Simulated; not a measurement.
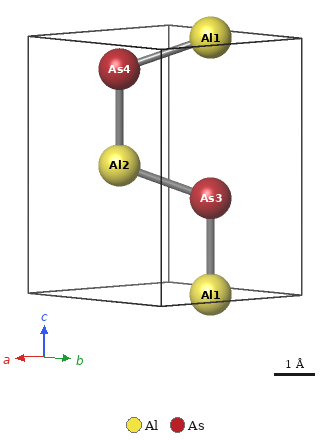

Figure 1. The input geometry (ball-and-stick view of the cell of the calculation, seen at an oblique angle; atoms are numbered from 1 in the order of the input).

GW calculation of AlAs

- system: AlAs (P6₃mc, 4 atoms in the cell)
- method: G0W0 on LDA, plane waves, PAW, no spin polarisation

The structure was built on a prototype by a generator. The geometry comes from this level: r2SCAN. It belongs to a series of runs on one base structure; here: starting point. Figures and captions count atoms from 1; the log counts them from 0 in places.

Log:
```
Engine: dft, aarch64-unknown-linux-gnu
Pseudopotentials: kind: paw
Pseudopotential: Al, paw, valence charge 3, recommended cutoff 420 eV (normal), Al.paw
Pseudopotential: As, paw, valence charge 15, recommended cutoff 420 eV (normal), As.paw
Functional definition: SPW92
  exchange = slater_x
  correlation = pw_c
Crystal: 4 atoms, lattice volume = 91.551 Å³
Basis set: ecut = 420 eV, 1787 PW (Γ)
Bands: 22, of which v1, the nominal top of the filled ones, is band 18 counted from 1 (17 counted from 0)
Symmetry: 12 space group operations
Space group: P63mc (ITA 186), of the structure as read, at distance tolerance 4.5e-5 Å
k-points: 14 of 72
Non-local potential: Al, projectors of the file, l = 0: 2, l = 1: 2, l = 2: 1
Non-local potential: As, projectors of the file, l = 0: 2, l = 1: 2, l = 2: 3, l = 3: 1
PAW form: soft (Blöchl's): semilocal exchange-correlation on the pseudo side does not see the compensation charge
PAW frozen core: Al, regenerated for the run's functional, and the local potential with it (the file was generated under x = pbe(κ = 0.804, μ = 0.2195149727645171), c = pbe(β = 0.06672455060314922))
PAW frozen core: As, regenerated for the run's functional, and the local potential with it (the file was generated under x = pbe(κ = 0.804, μ = 0.2195149727645171), c = pbe(β = 0.06672455060314922))
PAW one-centre angular grid: Al, 110 points (default); XC on 64 Gauss nodes
PAW one-centre angular grid: As, 590 points (default); XC on 64 Gauss nodes
Initial density: superposition of atomic densities (neutral atoms: chi_scale 0, normalization atom), corrected by the library's trained network
Initial wavefunctions: pseudopotential atomic-orbital guess
Functional: x = slater, c = lda
SCF iter   1: F=—  HF=-10574.947132 eV  |F-HF|=—  |Δ(HF+E_count)|=         —  Δρ=3.82e-3  dr2=6.55e-3  ethr=1.77e-3  ⟨swp⟩=4.9  Hψ=1256  notcnv=0  defer=24
preconditioner: auto → Resta (q_TF=auto, 2.335 Å⁻¹)  ε∞=4.5  [insulator: Δε(μ)=1.647 eV  Ē_g=8.312 eV  n_scr=22 (ndim 8)  ℏωp=15.5 eV  f_vac=0.018  ε∞_Penn≈4.5]
SCF iter   2: F=—  HF=-10574.945134 eV  |F-HF|=—  |Δ(HF+E_count)|=   2.00e-3  Δρ=2.21e-3  dr2=2.34e-3  ethr=1.82e-5  ⟨swp⟩=2.2  Hψ=517  notcnv=0  defer=27
SCF iter   3: F=—  HF=-10574.944896 eV  |F-HF|=—  |Δ(HF+E_count)|=   2.39e-4  Δρ=2.83e-4  dr2=8.74e-5  ethr=6.50e-6  ⟨swp⟩=2.0  Hψ=336  notcnv=0  defer=27
SCF iter   4: F=—  HF=-10574.944894 eV  |F-HF|=—  |Δ(HF+E_count)|=   1.43e-6  Δρ=7.44e-5  dr2=5.39e-6  ethr=2.43e-7  ⟨swp⟩=2.4  Hψ=414  notcnv=0  defer=1
SCF iter   5: F=—  HF=-10574.944896 eV  |F-HF|=—  |Δ(HF+E_count)|=   1.57e-6  Δρ=1.78e-5  dr2=4.15e-7  ethr=1.50e-8  ⟨swp⟩=2.2  Hψ=491  notcnv=0  defer=2
SCF iter   6: F=—  HF=-10574.944896 eV  |F-HF|=—  |Δ(HF+E_count)|=   2.97e-8  Δρ=7.23e-6  dr2=5.15e-8  ethr=2.78e-10  ⟨swp⟩=5.4  Hψ=1329  notcnv=0
SCF iter   7: F=-10574.944896 eV  HF=-10574.944896 eV  |F-HF|=1.27e-8  |Δ(HF+E_count)|=   1.25e-7  Δρ=1.94e-6  dr2=5.24e-9  ethr=1.43e-10  ⟨swp⟩=3.0  Hψ=792  notcnv=0
SCF 1 converged in 7 iterations: F = -10574.944896 eV  dr2 = 5.24e-9
  greatest PAW one-centre occupation: 0.999 electrons in one spin orbital (limit 2), on the As atom at site 2 (counted from 0), in its partial waves of l = 2
```

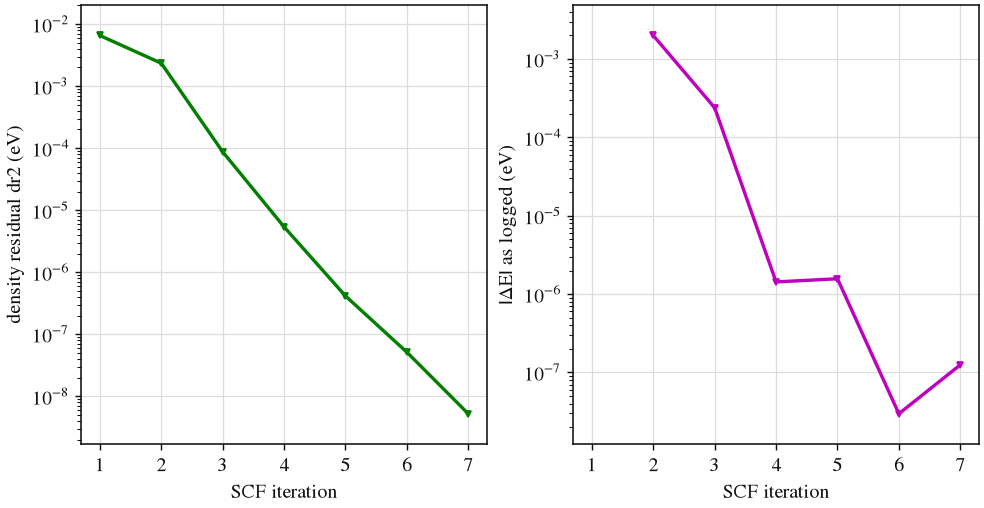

Figure 2. Convergence of the self-consistent field: density residual dr2 and size of the energy change against the SCF iteration. The residual falls at every step.

```
NSCF: frozen V_eff on 14 k-points
G₀W₀ screening: q 1/14
G₀W₀ screening: q 2/14 (q-point 11)
G₀W₀ screening: q 3/14 (q-point 12)
G₀W₀ screening: q 4/14 (q-point 3)
G₀W₀ screening: q 5/14 (q-point 4)
G₀W₀ screening: q 6/14 (q-point 5)
G₀W₀ screening: q 7/14 (q-point 6)
G₀W₀ screening: q 8/14 (q-point 9)
G₀W₀ screening: q 9/14 (q-point 10)
G₀W₀ screening: q 10/14 (q-point 7)
G₀W₀ screening: q 11/14 (q-point 8)
G₀W₀ screening: q 12/14 (q-point 13)
G₀W₀ screening: q 13/14 (q-point 14)
G₀W₀ screening: q 14/14 (q-point 2)
G₀W₀ self-energy: k 1/11
G₀W₀ self-energy: k 2/11
G₀W₀ self-energy: k 3/11
G₀W₀ self-energy: k 4/11
G₀W₀ self-energy: k 5/11
G₀W₀ self-energy: k 6/11
G₀W₀ self-energy: k 7/11
G₀W₀ self-energy: k 8/11
G₀W₀ self-energy: k 9/11
G₀W₀ self-energy: k 10/11
G₀W₀ self-energy: k 11/11
SCF converged after 7 iterations
Free energy (F): -10574.944896 eV
Harris-Foulkes:  -10574.944896 eV  (|F-HF|=1.27e-8)
Internal energy: -10574.944896 eV  (E = F + TS)
E sigma→0 (E₀):  -10574.944896 eV
Fermi energy:    6.118512 eV
--- Per-component energies (eV) ---
  E_band       = -548.157865
  E_kinetic    = 254.143677
  E_local      = -4263.096125  (includes V_loc(G=0)·N_el)
  E_nonlocal   = -1308.368925
  E_hartree    = 2271.367853
  E_xc         = -236.544977
  E_vxc        = -217.803694  (∫ρ·V_xc dr)
  E_paw        = -4394.888618  (= ΣΔE_a)
  E_vpaw       = 444.234895  (= ΣTr[D̂ρ^β])
  E_aug_tail   = 0.000011  (compensation charges beyond the density's cutoff)
  E_ewald      = -2901.819685
  E_core_change = 4.261893  (= ΣΔE_core)
  E_smearing   = -0.000000  (= −TS)
  E_closure    = -0.000000  (closes the sum)
  Σ components = -10574.944896   (vs F -10574.944896, Δ=0.00e0)
--- Band table (eV; the first three rows and the last of 14) ---
  k-point 0: bands = ["-28.5010", "-28.5008", "-28.4974", "-28.4974", "-28.4969", "-28.4969", "-28.4876", "-28.4876", "-28.4871", "-28.4871", "-5.8478", "-4.4654", "0.4646", "5.1572", "5.1572", "5.9915", "6.1185", "6.1185", "7.7702", "7.9073", "10.0639", "10.0639"]
  k-point 1: bands = ["-28.5009", "-28.5009", "-28.4972", "-28.4972", "-28.4972", "-28.4972", "-28.4874", "-28.4874", "-28.4874", "-28.4874", "-5.2823", "-5.2823", "2.5960", "2.5960", "5.5853", "5.5853", "5.5853", "5.5853", "8.5347", "8.5347", "10.6430", "10.6430"]
  k-point 2: bands = ["-28.5008", "-28.5006", "-28.4975", "-28.4973", "-28.4970", "-28.4967", "-28.4876", "-28.4875", "-28.4872", "-28.4869", "-5.6124", "-4.3027", "0.6677", "3.5905", "4.3998", "4.7289", "5.7179", "5.8770", "8.6693", "9.0744", "10.2401", "10.5808"]
  k-point 13: bands = ["-28.5002", "-28.5002", "-28.4970", "-28.4970", "-28.4969", "-28.4969", "-28.4871", "-28.4871", "-28.4870", "-28.4870", "-4.0391", "-4.0391", "0.7529", "0.7529", "2.6878", "2.6878", "4.8137", "4.8137", "8.7397", "8.7397", "10.6285", "10.6285"]
--- G₀W₀: contour deformation, 7 samples at zero and on the imaginary axis and 1 off it, 72 q-points, 344 empty bands' worth ---
  eigenvalues of the whole cell's RPA ε∞ on this k-mesh (on a slab, of 1 + 4πα/V) = 9.3512, 10.6423, 10.6423; static W/v taken at q = 0 is 0.100659
  gw.qp_kpoints: band_edges: 11 of 14 stored k-points solved, in 1 pass; an edge of the gap read off the rows below is read off those points alone
    valence top: of the k-points left out ik 8 came nearest to being solved in a further pass, in band 18 (counted from 1, as in the quasiparticle table): it holds the edge there only if its correction is more favourable than any solved in that band by at least 0.928 eV; those differ by 0.097 eV
    conduction bottom: of the k-points left out ik 10 came nearest to being solved in a further pass, in band 19 (counted from 1, as in the quasiparticle table): it holds the edge there only if its correction is more favourable than any solved in that band by at least 1.022 eV; those differ by 0.278 eV
    ik  band        ε_KS         Σx   Σc(E_QP)       V_xc       Z   E_QP_lin       E_QP  E_QP is
     0    17      6.1185   -15.7616     0.9927   -14.3121  0.7663     5.6590     5.6616  root
     0    18      6.1185   -15.7616     0.9927   -14.3121  0.7663     5.6590     5.6616  root
     0    19      7.7702    -8.0523    -3.7655   -12.2467  0.7795     8.2014     8.1992  root
     0    20      7.9073    -9.7616    -3.9548   -14.3361  0.7786     8.5321     8.5271  root
     1    17      5.5853   -15.6458     1.1971   -13.9572  0.7621     5.0905     5.0938  root
     1    18      5.5853   -15.6458     1.1971   -13.9572  0.7621     5.0905     5.0938  root
     1    19      8.5347    -8.0714    -3.9897   -12.5304  0.7757     9.0070     9.0040  root
     1    20      8.5347    -8.0714    -3.9897   -12.5304  0.7757     9.0070     9.0040  root
     2    17      5.7179   -15.6341     1.1753   -13.9830  0.7615     5.2390     5.2421  root
     2    18      5.8770   -15.7506     1.0979   -14.1804  0.7640     5.4018     5.4047  root
     2    19      8.6693    -7.3478    -3.9506   -11.6644  0.7742     9.0372     9.0354  root
     2    20      9.0744    -9.1606    -4.1278   -13.8042  0.7697     9.5943     9.5903  root
     3    17      5.2196   -15.4521     1.3132   -13.6345  0.7587     4.7113     4.7151  root
     3    18      5.2196   -15.4521     1.3132   -13.6345  0.7587     4.7113     4.7151  root
     3    19      9.1811    -7.0001    -4.1278   -11.5061  0.7714     9.5615     9.5593  root
     3    20      9.1811    -7.0001    -4.1278   -11.5061  0.7714     9.5615     9.5593  root
     4    17      4.8305   -14.9725     1.3798   -13.1007  0.7545     4.3346     4.3386  root
     4    18      5.4183   -15.6966     1.3032   -13.8942  0.7595     4.9154     4.9190  root
     4    19      8.0742    -6.4335    -3.7726   -10.4892  0.7809     8.3584     8.3573  root
     4    20      9.2932    -7.5126    -4.2044   -12.1600  0.7712     9.7392     9.7361  root
     5    17      4.6655   -15.3551     1.5420   -13.2835  0.7523     4.1311     4.1359  root
     5    18      4.6655   -15.3551     1.5420   -13.2835  0.7523     4.1311     4.1359  root
     5    19      8.3174    -6.6851    -3.8623   -10.8623  0.7788     8.6336     8.6323  root
     5    20      8.3174    -6.6851    -3.8623   -10.8623  0.7788     8.6336     8.6323  root
     6    17      4.0503   -14.4352     1.6199   -12.3054  0.7464     3.5351     3.5403  root
     6    18      5.2166   -15.6895     1.3926   -13.7861  0.7574     4.7018     4.7058  root
     6    19      7.7753    -6.2086    -3.7127   -10.1900  0.7833     8.0449     8.0440  root
     6    20      9.0548    -7.0094    -4.1044   -11.4949  0.7742     9.4381     9.4359  root
     7    17      4.4404   -15.3503     1.6393   -13.1715  0.7494     3.8957     3.9008  root
     7    18      4.4404   -15.3503     1.6393   -13.1715  0.7494     3.8957     3.9008  root
     7    19      7.9514    -6.8343    -3.7705   -10.9139  0.7805     8.2618     8.2606  root
     7    20      7.9514    -6.8343    -3.7705   -10.9139  0.7805     8.2618     8.2606  root
    11    17      4.6117   -15.3922     1.5709   -13.3036  0.7508     4.0892     4.0939  root
    11    18      4.6117   -15.3922     1.5709   -13.3036  0.7508     4.0892     4.0939  root
    11    19      8.6910    -7.0048    -3.9874   -11.3290  0.7748     9.0294     9.0278  root
    11    20      8.6910    -7.0048    -3.9874   -11.3290  0.7748     9.0294     9.0278  root
    12    17      3.4890   -14.8605     1.9804   -12.3423  0.7344     2.9438     2.9512  root
    12    18      3.6617   -14.9922     2.0266   -12.4116  0.7353     3.1006     3.1076  root
    12    19      8.2227    -4.9411    -3.8265    -8.9584  0.7838     8.4140     8.4135  root
    12    20     11.8602    -8.4439    -5.0744   -14.0047  0.7256    12.3519    12.3465  root
    13    17      4.8137   -15.6338     1.5389   -13.5733  0.7525     4.2875     4.2921  root
    13    18      4.8137   -15.6338     1.5389   -13.5733  0.7525     4.2875     4.2921  root
    13    19      8.7397    -6.8386    -4.0822   -11.2928  0.7741     9.1137     9.1116  root
    13    20      8.7397    -6.8386    -4.0822   -11.2928  0.7741     9.1137     9.1116  root
```

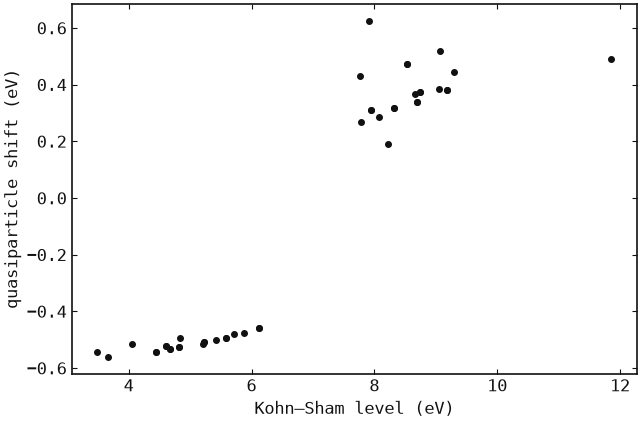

Figure 3. Quasiparticle corrections (linearised) against the Kohn–Sham levels, for the bands and k-points computed. On this mesh the gap goes from 1.65 to 2.38 eV.

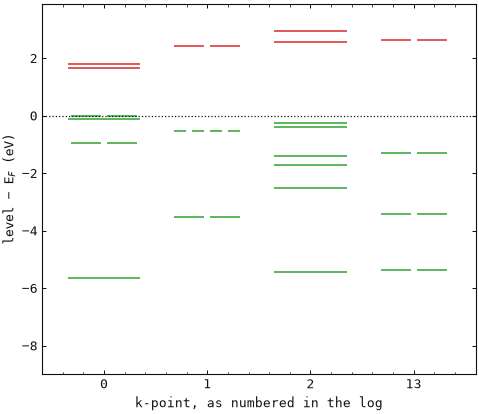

Figure 4. Kohn–Sham levels near the Fermi level (dotted) at the few k-points that the log prints; levels within 0.02 eV of each other stand side by side. Among these points the highest filled and lowest empty levels are 1.65 eV apart, which is the gap on the mesh.

The run was set up as follows.

Input file:
```yaml
crystal:
  lattice:
    - [4.0069800237, 0.0, 0.0]
    - [-2.0034900118, 3.470146493, 0.0]
    - [0.0, 0.0, 6.5841379876]
  atoms:
    - { symbol: Al, position: [0.3333333333, 0.6666666667, 0.0002552169] }
    - { symbol: Al, position: [0.6666666667, 0.3333333333, 0.5002552169] }
    - { symbol: As, position: [0.3333333333, 0.6666666667, 0.3747447831] }
    - { symbol: As, position: [0.6666666667, 0.3333333333, 0.8747447831] }
kpoints:
  mp_grid: { grid: [6, 6, 2] }
hamiltonian:
  xc: lda
scf:
  occupations: { method: fixed }
gw:
  n_empty_bands: 344
  ecut_chi: 140
  qp_bands: [v2, c2]
  qp_kpoints: band_edges
  screening: { model: contour_deformation }
```

Command:
```bash
dft run input.yaml --threads 2 --pin off --max-ram 3686MiB --backend cpu --events-out ev --progress --plain --runs-dir out
```

Results in brief:

| quantity | value |
| --- | --- |
| outcome | converged |
| space group (tolerance 0.01 Å) | P6₃mc (186) |
| electrons treated | 36 |
| free energy | −10574.9449 eV |
| Fermi energy | 6.119 eV |
| gap on the k-point mesh | 1.65 eV |
| quasiparticle gap on the mesh | 2.38 eV |
| hardware | 2 threads of Arm Neoverse V2, 24 GiB of memory available, shared host |
| wall time | 5.1 min (CPU time 10 min) |
| peak memory | 1 GiB |

The GW levels are not extrapolated in basis or mesh.
